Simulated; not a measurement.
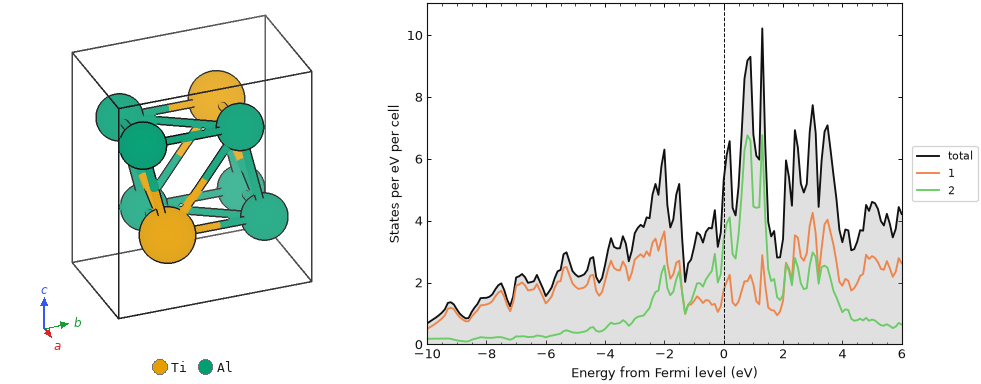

Density of states, beside the structure. Energies are counted from the Fermi level. The partial curves are projected on Löwdin-orthogonalised atomic shells.

System: TiAl₃, space group P6_3/mmc, 8 atoms in the cell.

Computed with an electronic-structure code: DFT PBE, scalar-relativistic, plane waves, PAW, no spin polarisation, 12×12×8 k mesh, Gaussian smearing of 0.1 eV.

Assign each number in the legend. The candidates: Al, Ti.

Answer. 1 is Al; 2 is Ti.

What is the density of states at the Fermi level?

Answer. It is a metal. The density of states at the Fermi level is about 5 per eV and cell (mean within 0.25 eV), or 0.62 per atom.

The structure is an invented one, so it need not be a known or stable phase.

Time and hardware: the PBE single point behind this (8 atoms in its input) took 92 s of wall time on one thread of AMD EPYC 9R45 (Zen 5), with a peak memory of 0.81 GiB. The host was shared with other jobs. The program was a development build.
